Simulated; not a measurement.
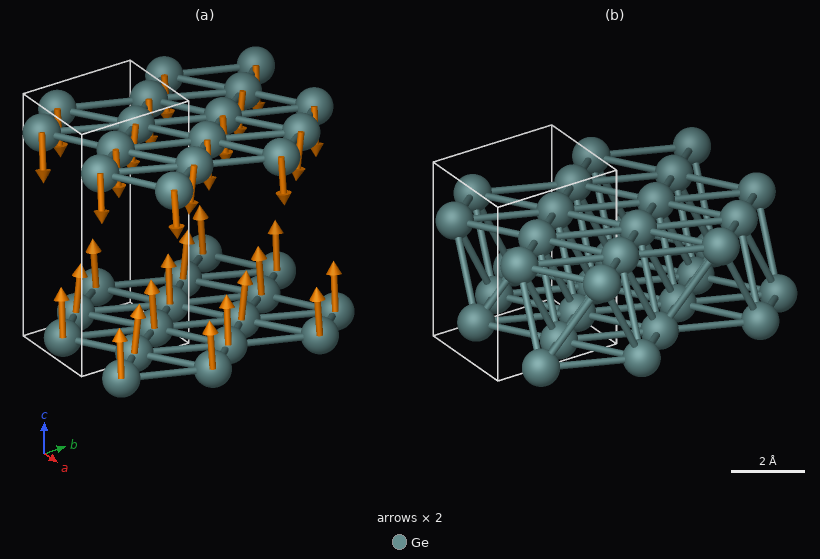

The structure of solid Ge (a generated structure, set up in P-31m) (coarse preliminary run) before (left) and after (right) a relaxation, at one scale. The orange arrows give the displacements (the part carried along by the change of the cell is left out), magnified 2 times.

A ball-and-stick model of the cell of the calculation, repeated 2 × 2 × 1 with one cell outlined, seen slightly off an axis.

The calculation used an electronic-structure code, DFT PBE, scalar-relativistic, plane waves, PAW. Settings: plane-wave cutoff 420 eV; k-point mesh 6 × 6 × 4; occupations gaussian; smearing width 0.1 eV; no spin polarisation; cell and atoms relaxed; force threshold 0.04 eV/Å; at most 70 steps.

Q: What changed between the two?

A: Over 18 accepted moves (22 points after the start) the energy falls by 2408 meV per atom. The largest force component goes from 12 to 0.0023 eV/Å. Pressure: 62.03 GPa at the start and 0.05 GPa at the end. The line search rejected the trial steps at points 13, 16 of the run, counted from 0. The SCF was repeated twice at an unchanged geometry on a basis and grid sized afresh for the cell, which shifted the energy by 2.4 meV per atom at most. The largest moves relative to the cell, 0.72 Å, are those of Ge atoms. The volume changes by −11.9 %, with a = b 4.649 → 5.152 Å (+10.8 %), c 6.945 → 4.984 Å (−28.2 %). Some distances before and after: Ge–Ge 5.714 → 3.026 Å, Ge–Ge 5.659 → 3.025 Å, Ge–Ge 2.098 → 3.027 Å, Ge–Ge 2.243 → 3.028 Å. Among the angles between lasting bonds that change: Ge–Ge–Ge 175.8° → 180.0°, Ge–Ge–Ge 115.8° → 120.0°, Ge–Ge–Ge 55.8° → 60.0°. The space group (tolerance 0.01 Å) goes from P-31m (No. 162) to P6_3/mmc (No. 194).

Run time: the PBE cell relaxation behind this (6 atoms in its input) needed 4.1 min on one thread of Arm Neoverse V2, with a peak memory of 0.43 GiB. Launch command: `dft run input.yaml --threads 1 --pin off --max-ram 2560MiB --backend cpu --events-out ev --progress --plain --runs-dir out`. The host was shared, so the time is rough. The program was a development build.
